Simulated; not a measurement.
System: SiB₃.

```xyz
48
Lattice="6.1363 0.0000 0.0000 -3.0682 5.3142 0.0000 0.0000 0.0000 12.7982" Properties=species:S:1:pos:R:3 pbc="T T T"
Si    0.0000    3.5428    1.0140
Si    0.0000    0.0000    5.2800
Si    3.0682    1.7714    9.5461
Si    0.0000    3.5428    3.2522
Si    0.0000    0.0000    7.5182
Si    3.0682    1.7714   11.7842
Si    0.0000    0.0000    2.5901
Si    3.0682    1.7714    6.8563
Si    0.0000    3.5428   11.1223
Si    3.0682    1.7714    1.6759
Si    0.0000    3.5428    5.9420
Si    0.0000    0.0000   10.2081
B     3.0681    3.3468    3.0017
B     0.0000    5.1182    7.2677
B     0.0000    1.5754   11.5339
B     4.4325    0.9837    3.0017
B     1.3643    2.7551    7.2677
B    -1.7038    4.5265   11.5339
B     1.7038    0.9837    3.0017
B    -1.3643    2.7551    7.2677
B     1.7038    4.5265   11.5339
B    -1.6561    4.4990    0.4730
B     4.4802    0.9561    4.7392
B     1.4121    2.7275    9.0052
B     0.0000    1.6305    0.4730
B     3.0682    3.4019    4.7392
B     0.0000    5.1733    9.0052
B     1.6561    4.4990    0.4730
B     1.6561    0.9561    4.7392
B    -1.4121    2.7275    9.0052
B     4.7719    0.7877    1.2643
B     1.7038    2.5591    5.5305
B    -1.3643    4.3305    9.7965
B     3.0681    3.7388    1.2643
B     3.0682    0.1960    5.5305
B     0.0000    1.9674    9.7965
B     1.3643    0.7877    1.2643
B     4.4325    2.5591    5.5305
B     1.3644    4.3305    9.7965
B     4.4802    2.5867    3.7930
B     1.4121    4.3581    8.0590
B     1.4121    0.8153   12.3252
B     1.6560    2.5867    3.7930
B    -1.4121    4.3581    8.0590
B     4.7243    0.8153   12.3252
B     3.0681    0.1409    3.7930
B     0.0000    1.9123    8.0590
B     3.0682    3.6837   12.3252
```

Space group R-3m; a generated structure, not necessarily the stable one; changed on purpose from its base cell (volume × 0.94, shape and atoms relaxed); computed pressure about 12 GPa in this cell.

All numbers below come from an electronic-structure code, DFT PBE, scalar-relativistic, plane waves, PAW.

Predict the valence pseudo-density and electron localisation function between the atoms.

Answer. B–B (1.74 Å): ρ is about 0.77 e/Å³ halfway; the ELF peaks at about 0.80 between the atoms.
Si–B (2.01 Å): the density is about 0.68 e/Å³ at the midpoint; the ELF peaks at about 0.90 between the atoms.
B–B (1.79 Å): the density is about 0.77 e/Å³ at the midpoint; the ELF peaks at about 0.85 between the atoms.
B–B (1.89 Å): the density is about 0.66 e/Å³ at the midpoint; the ELF peaks at about 0.75 between the atoms.

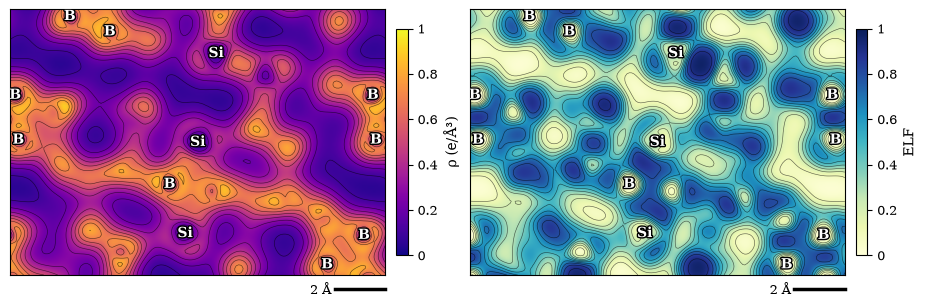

Computed valence pseudo-density and electron localisation function on the (111) plane of the conventional cell, in this order. Atoms just off the plane (Si, 0.4 Å away and B, 0.3 Å away) can leave unmarked features too.

Core electrons are frozen (PAW), and the valence fields are smoothed inside the atomic spheres.

The PBE fixed-volume relaxation behind this (16 atoms in its input) took 32 s of wall time on one thread of AMD EPYC 9R45 (Zen 5), with a peak memory of 0.52 GiB. Launch command: `dft run input.yaml --threads 1 --pin off --max-ram 2560MiB --backend cpu --events-out ev --progress --plain --runs-dir out`. The host was shared, so the time is rough. The program was a development build.
